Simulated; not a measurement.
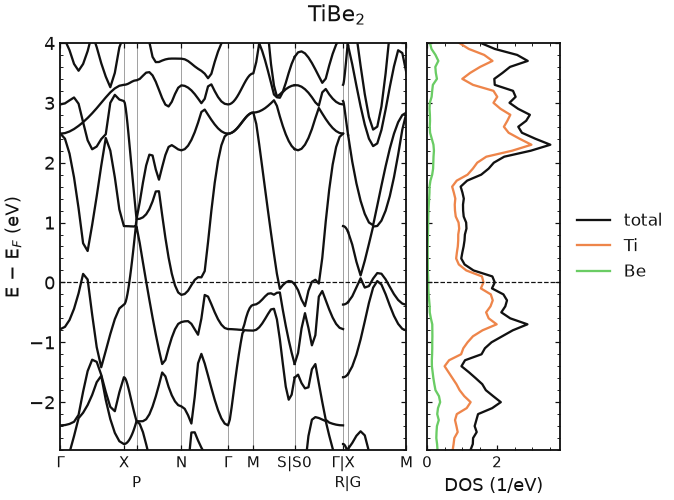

Band structure and density of states. Energies are counted from the Fermi level. The partial curves are projected on Löwdin-orthogonalised atomic shells.

### What lattice type does the k path imply?

A body-centred tetragonal lattice: the path Γ–X–P–N–Γ–M–S|S0–Γ|X–R|G–M runs through the special points of its Brillouin zone.

Input of the run:

```
crystal:
  lattice:
    - [-1.3256568075, 1.3256568075, 4.7016477027]
    - [1.3256568075, -1.3256568075, 4.7016477027]
    - [1.3256568075, 1.3256568075, -4.7016477027]
  atoms:
    - { symbol: Ti, position: [0.5, 0.5, 0.0] }
    - { symbol: Be, position: [0.8081240561, 0.8081240561, 0.0] }
    - { symbol: Be, position: [0.1918759439, 0.1918759439, 0.0] }
basis:
  ecutwfc: 420
kpoints:
  mp_grid: { grid: [24, 24, 24] }
  band_path:
    path:
      - [[0.0, 0.0, 0.0], [0.0, 0.0, 0.5], [0.25, 0.25, 0.25], [0.0, 0.5, 0.0], [0.0, 0.0, 0.0], [0.5, 0.5, -0.5], [0.26987477, 0.73012523, -0.26987477]]
      - [[-0.26987477, 0.26987477, 0.26987477], [0.0, 0.0, 0.0]]
      - [[0.0, 0.0, 0.5], [-0.03974953, 0.03974953, 0.5]]
      - [[0.5, 0.5, -0.03974953], [0.5, 0.5, -0.5]]
    npoints: 14
hamiltonian:
  xc: pbe
scf:
  occupations: { method: gaussian, width: 0.1 }
  n_extra_bands: 7
output:
  forces: true
  stress: true
  eigenvalues: true
  populations: true
  dos: { projected: true, de: 0.02, nscf_kmesh: { grid: [29, 29, 29] } }
  bader: true
  write_density: true
  write_potential: true
  elf: true
  volumetric_format: npy
```

Command:
```bash
dft run input.yaml --threads 1 --pin off --max-ram 2560MiB --backend cpu --events-out ev --progress --plain --runs-dir out
```

### Does this material conduct, going by its bands?

A metal: bands cross the Fermi level along this path.

### Which levels at N lie nearest to the Fermi level?

At N the nearest levels lie 0.21 eV below and 2.21 eV above the Fermi level.

### What is the density of states at the Fermi level?

The density of states at the Fermi level is about 1.8 per eV and cell (mean within 0.25 eV), or 0.61 per atom.

The structure is an invented one, so it need not be a known or stable phase.

Timing: the PBE single point behind this (3 atoms in its input) took 2.9 min of wall time on one thread of Arm Neoverse N1, with a peak memory of 0.85 GiB. The host was shared with other jobs. The program was a development build.
